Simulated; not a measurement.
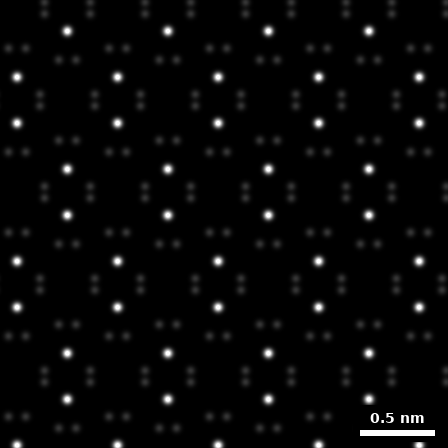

HAADF-like image of PaBr4 (I4_1/amd, No. 141). Simulation: incoherent imaging, intensity Z^1.8 per atom, probe width 0.50 Å, thin sample. Model: the geometry relaxed at fixed volume with DFT PBE, scalar-relativistic, plane waves, PAW.

Space group I4_1/amd:1 (No. 141). a = 8.880 Å, b = 8.880 Å, c = 8.184 Å, α = 90.00°, β = 90.00°, γ = 90.00°
```
atom  site  symmetry       x       y       z
  Pa    4a      -4m2  0.0000  0.0000  0.0000
  Br   16h       .m.  0.0000  0.3128  0.9292
```

Which beam direction gives this image, [102], [001], [111] or [112]? (Directions equivalent by symmetry count as one.)

Answer. [111]. The projected cells are 3.90 × 4.85 Å, 114° for [102]; 4.44 × 4.44 Å, 90° for [001]; 6.86 × 7.15 Å, 119° for [111]; 2.49 × 6.28 Å, 90° for [112], and the image repeats as the [111] one does.

Time and hardware: the PBE fixed-volume relaxation behind this (10 atoms in its input) took 50 s (wall time) on 4 threads of Arm Neoverse V1. The host was shared, so the time is rough. The program was a development build.
